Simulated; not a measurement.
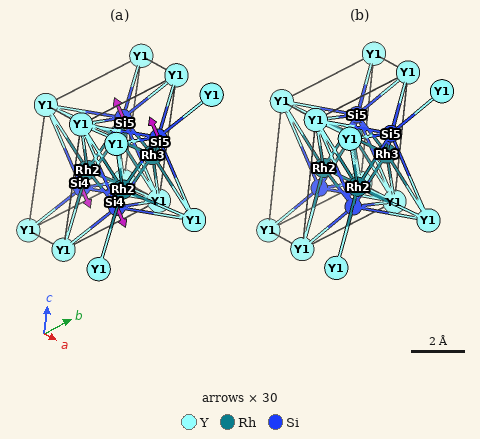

The structure of solid YSi$_{2}$Rh$_{2}$ (a generated structure, set up in I4/mmm) before (left) and after (right) a relaxation, at one scale. The purple arrows give the displacements (the part carried along by the change of the cell is left out), magnified 30 times.

Style: ball-and-stick. Shown: the cell of the calculation, repeated 2 × 1 × 1 with one cell outlined, slightly off an axis.

Theory: DFT, PAW plane waves, PBE.

The input:
```yaml
crystal:
  lattice:
    - [0.0, 4.200145, 0.0]
    - [4.200145, 0.0, 0.0]
    - [2.100073, 2.100073, -4.81955]
  atoms:
    - { symbol: "Y", position: [0.0, 0.0, 0.0] }
    - { symbol: Rh, position: [0.75, 0.25, 0.5] }
    - { symbol: Rh, position: [0.25, 0.75, 0.5] }
    - { symbol: Si, position: [0.375, 0.375, 0.25] }
    - { symbol: Si, position: [0.625, 0.625, 0.75] }
  symmetry: { tolerance: 0.0003 }
kpoints:
  mp_grid: { grid: [5, 5, 5], shift: [0, 0, 0] }
magnetization:
  spin_polarized: false
scf:
  occupations: { method: fermi_dirac, width: 0.1 }
hamiltonian:
  pseudopotentials: { kind: paw }
  xc: pbe
basis:
  ecutwfc: "400 eV"
output:
  forces: true
  stress: true
  eigenvalues: true
relax:
  max_steps: 40
  cell: {}
```

Launched with:
```bash
dft run input.yaml --threads 1 --pin off --max-ram 2560MiB --backend cpu --events-out ev --progress --plain --runs-dir out
```

Q: What changed between the two?

A: The largest moves relative to the cell, 0.030 Å, are those of Si4 and Si5. Si5 goes along [−1 −1 2]. Rh and Y stay in place. The volume changes by −3.0 %, with a = b 4.200 → 4.058 Å (−3.4 %), c 5.661 → 5.771 Å (+1.9 %), α 68.2° → 69.4°, β 68.2° → 69.4°. Near-neighbour distances that change, for instance: Y1–Si4 3.615 → 3.786 Å, Y1–Si4 (another image) 3.205 → 3.118 Å, Si4–Si5 2.410 → 2.443 Å, Y1–Rh2 3.196 → 3.222 Å. The space group stays I4/mmm (No. 139). The energy falls by 0.170 eV per cell of the calculation in 6 accepted moves (8 points after the start). The largest force component goes from 0.072 to 0.0001 eV/Å. The pressure goes from −3.92 to −0.01 GPa. At 2 points the geometry stayed and the basis and grid were re-selected for the new cell (energy shift of 0.5 meV per cell of the calculation at most each time). Cost: 15 s on 1 thread of Intel(R) Xeon(R) 6975P-C (Granite Rapids), on a shared host, peak memory 0.45 GiB.

Limits of the set-up: the cutoff lies below the recommended one.
